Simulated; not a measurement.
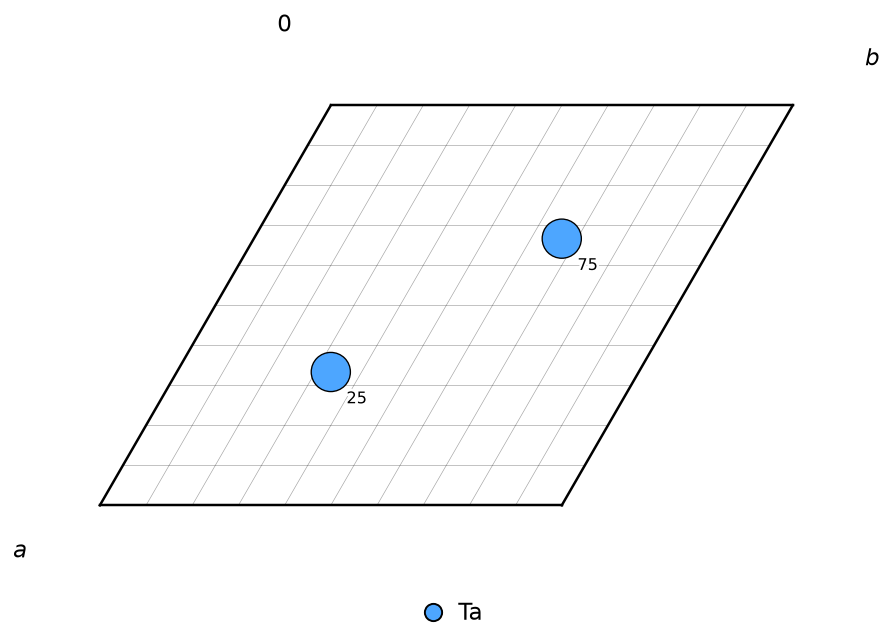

Plan of a unit cell projected along c (a down the page, b across); the numbers are heights in hundredths of c, and atoms on the cell's edges are repeated. The grid marks tenths of a and b. Source: the end point of a relaxation at fixed volume with DFT r2SCAN, scalar-relativistic, plane waves, PAW; the starting structure was generated, so it need not be a known form of this composition. The drawing is computed from the coordinates (standard cell, symmetry found to 0.002 Å).

a = 2.886 Å, b = 2.886 Å, c = 5.105 Å, α = 90.00°, β = 90.00°, γ = 120.00°.

What does the cell contain?

2 Ta: Ta, Z = 2.

Which space group?

P6₃/mmc (No. 194), primitive hexagonal.

Give the independent sites, coordinates to two places.

```
atom  site  symmetry     x     y     z
  Ta    2d      -6m2  0.33  0.67  0.75
```

Timing: the r2SCAN fixed-volume relaxation behind this (2 atoms in its input) took 31 s (wall time) on 2 threads (processor not recorded). The program was a development build.
